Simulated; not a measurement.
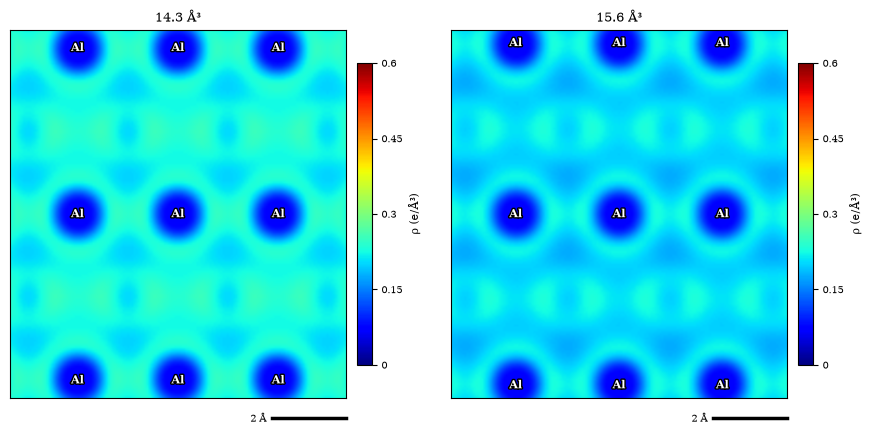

Al. The valence charge density (pseudo) of cells scaled evenly to different volumes (given per atom above each panel), on the (100) plane of each (indices in the axes of the cell below), at one length scale and on one colour scale.

A generated structure, not necessarily the stable one.

Method: DFT, PBEsol, plane waves (420 eV) with PAW, scalar-relativistic.

The largest cell:

```cif
data_structure
_symmetry_space_group_name_H-M 'P 1'
_symmetry_Int_Tables_number 1
_cell_length_a 2.7912
_cell_length_b 2.7912
_cell_length_c 9.2447
_cell_angle_alpha 90.000
_cell_angle_beta 90.000
_cell_angle_gamma 120.000
_cell_volume 62.38
loop_
_atom_site_label
_atom_site_type_symbol
_atom_site_fract_x
_atom_site_fract_y
_atom_site_fract_z
_atom_site_occupancy
Al1 Al 0.00000 0.00000 0.00000 1
Al2 Al 0.00000 0.00000 0.50000 1
Al3 Al 0.33333 0.66667 0.25000 1
Al4 Al 0.66667 0.33333 0.75000 1
```

| volume (Å³/atom) | Al–Al contact in the plane (Å) | ρ at its midpoint (e/Å³) | pressure (GPa) | 
| --- | --- | --- | --- |
| 14.29 | 2.711 | 0.241 | 13.8 | 
| 14.94 | 2.752 | ? | ? | 
| 15.59 | 2.791 | 0.218 | 3.6 | 

What values belong in the row with question marks?

Over the known rows ln ρ falls by 1.25 per Å of Al–Al distance (the line through the two), which gives 0.229 e/Å³ at 2.752 Å; the calculation gives 0.229 e/Å³. For the pressure, a straight line in volume between the neighbouring rows gives 8.7 GPa; the calculation gives 8.1, lower because pressure rises ever faster on compression.

Run times: 3 timed runs behind this (PBEsol equation of state; inputs of 4 atoms) needed 2.4 to 2.8 s of wall time each, on 2 threads of Arm Neoverse V1. The hosts were shared, and the program was a development build.
